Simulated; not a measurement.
Cr (Fm-3m, No. 225): a calculation's starting geometry; the starting structure was generated, so it need not be a known form of this composition.

```cif
data_structure
_symmetry_space_group_name_H-M 'Fm-3m'
_symmetry_Int_Tables_number 225
_cell_length_a 3.5806
_cell_length_b 3.5806
_cell_length_c 3.5806
_cell_angle_alpha 90.000
_cell_angle_beta 90.000
_cell_angle_gamma 90.000
_cell_volume 45.91
loop_
_atom_site_label
_atom_site_type_symbol
_atom_site_symmetry_multiplicity
_atom_site_Wyckoff_symbol
_atom_site_fract_x
_atom_site_fract_y
_atom_site_fract_z
_atom_site_occupancy
Cr1 Cr 4 a 0.00000 0.00000 0.00000 1
```

> What will a HAADF-like image along [211] show? Simulation: incoherent imaging, intensity Z^1.7 per atom, probe width 0.87 Å, thin sample. The probe carries 15 % of its weight in a tail 2.5 times as wide. Shot noise and the speckle of an amorphous layer were added.

The columns repeat on a rectangular net of 1.27 × 2.07 Å (plane group p2mm). All columns are alike (Cr). The shortest distance between visible columns is 1.27 Å in projection. Along the beam the structure repeats every 4.39 Å (by the cell; the image doesn't show it).

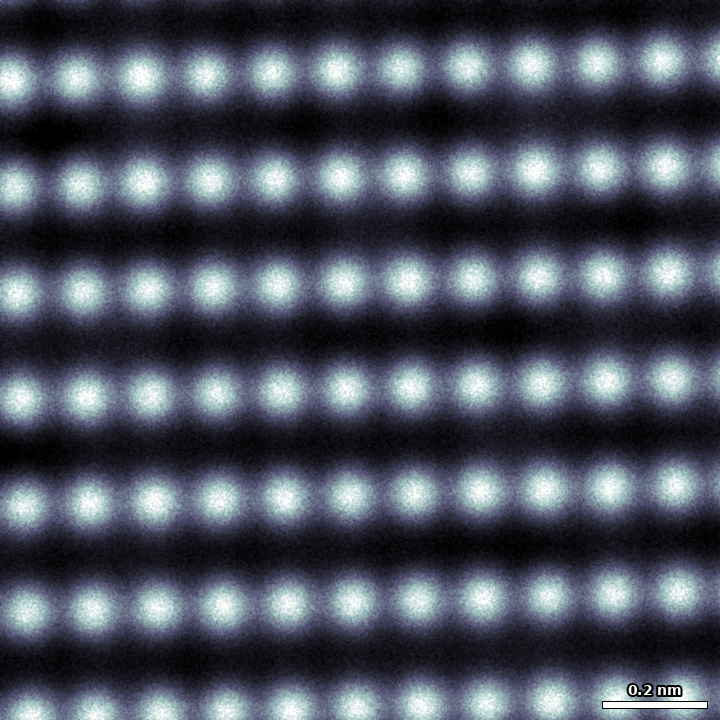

The simulated image.

Time and hardware: the run behind this needed 2.7 s of wall time on 2 threads (processor not recorded). The program was a development build.
